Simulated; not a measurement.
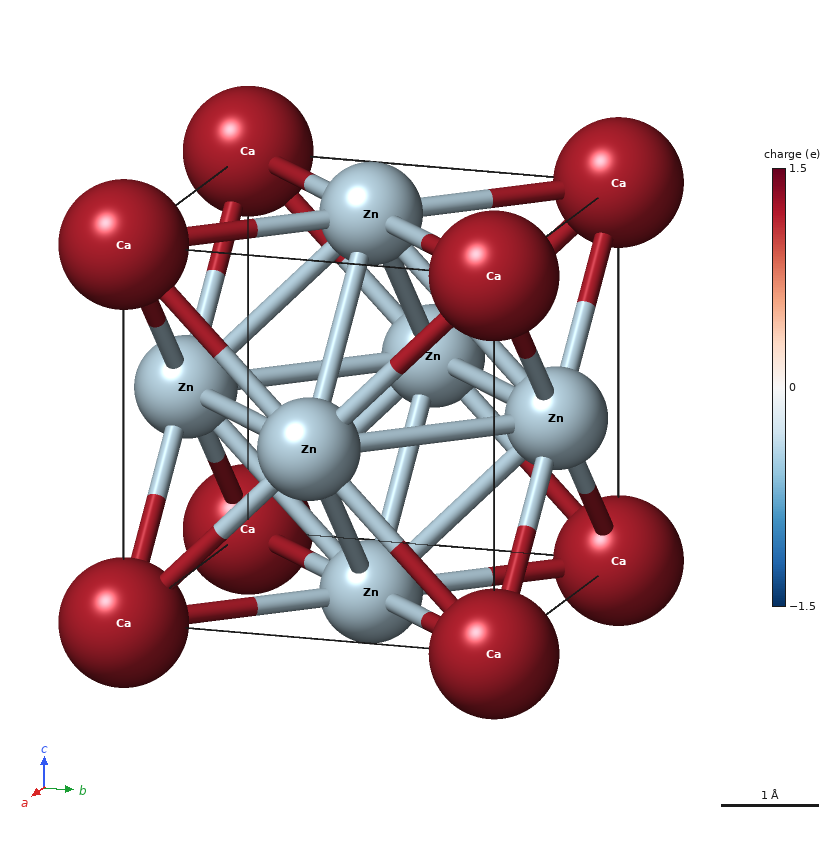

The image is a ball-and-stick drawing of a crystal, viewed slightly off an axis. One simulation cell is framed, with atoms on its boundary repeated. The atoms of this CaZn3 cell are coloured by their Bader charge.

Computational set-up: DFT, PAW plane waves, PBE, 420 eV cutoff, an 8×8×8 grid in reciprocal space, Fermi-Dirac smearing of 0.1 eV, no spin polarisation. The pressure of the cell is 13 GPa.

### Describe the charge distribution among the elements.

Most positive: Ca; most negative: Zn. Charges: about Ca +1.2 e; Zn -0.4 e.

Provenance: a generated cell, made by putting these elements into a known structure type (the compound may or may not exist in this form); not relaxed. The program was used for an electronic-structure calculation on it.

At this level of theory the cell isn't at rest (compressed, at 13 GPa), so its distances can differ from those at equilibrium, the more so the softer the solid.

Run time: the run behind this (4 atoms in its input) needed 19 s (wall time) on one thread (processor not recorded). The program was a development build.
